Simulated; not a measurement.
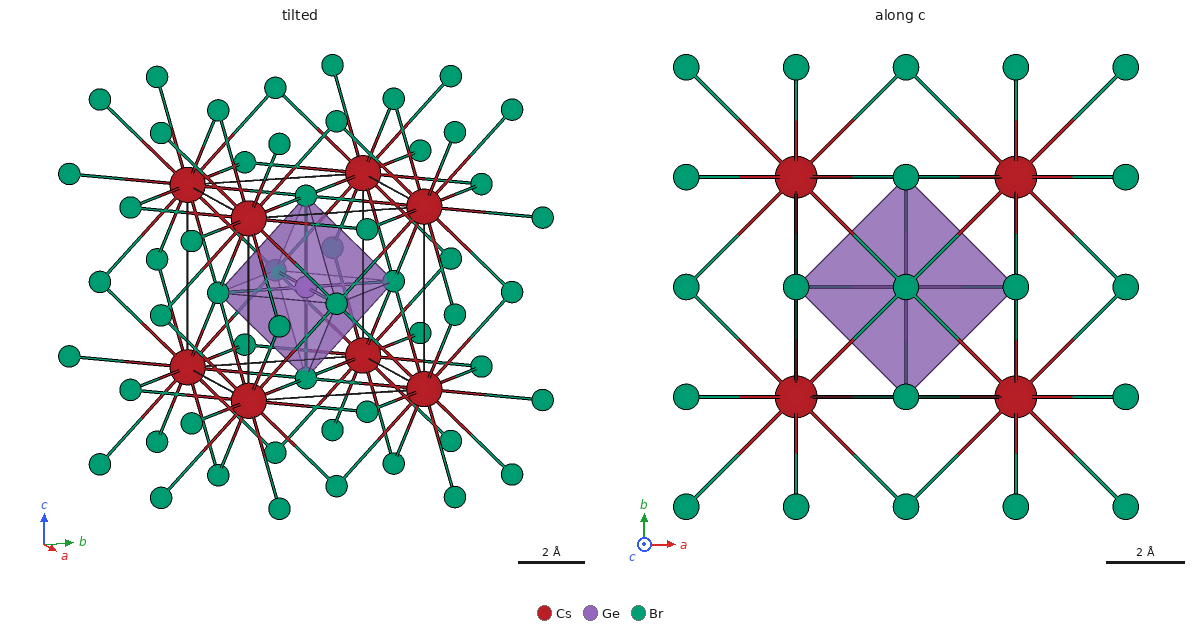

A polyhedral picture of a crystal structure, seen slightly off an axis and along the c axis. Atoms at the boundary of the conventional unit cell (the box) are drawn once for each face, edge or corner they touch. Some atoms of the next cells are drawn as well.

CsGeBr$_{3}$, cubic perovskite, space group Pm-3m (No. 221), a = 5.696 Å, b = 5.696 Å, c = 5.696 Å, α = 90.00°, β = 90.00°, γ = 90.00°. The model was built from a structure type filled with these elements by a generator (whether the compound takes this form wasn't checked). The cell was then strained or its atoms displaced on purpose. A calculation with the program used it as input.

This one geometry was computed with an electronic-structure code (DFT, plane waves, PAW) at three levels of theory: r2SCAN, HSE06 and PBE. It was relaxed with r2SCAN and then strained.

**How does the band gap change with the level of theory?**

PBE: a gap of 0.95 eV, direct; r2SCAN: a gap of 1.09 eV, direct; HSE06: a gap of 1.46 eV, direct.

**Collect the results in a table.**

| level | cutoff (eV) | k-mesh of the run's cell | gap (eV) | pressure (GPa) |
| --- | --- | --- | --- | --- |
| r2SCAN | 500 | 6×6×6 | 1.09 | -1.8 |
| HSE06 | 420 | 4×4×4 | 1.46 | -1.3 |
| PBE | 420 | 6×6×6 | 0.95 | -0.9 |

Gaps are taken on the k-mesh, the band path or extra points of each run.

Wall time of the runs with 5 atoms in the input: PBE single point, 9.1 s; r2SCAN single point, 21 s; HSE06 single point, 6 min. They ran on 2 threads (processor not recorded). Launch command: `dft run input.yaml --threads 2 --pin off --max-ram 2211MiB --backend cpu --events-out ev --progress --plain --runs-dir out`. Each time covers all that its run computed. The program was a development build.
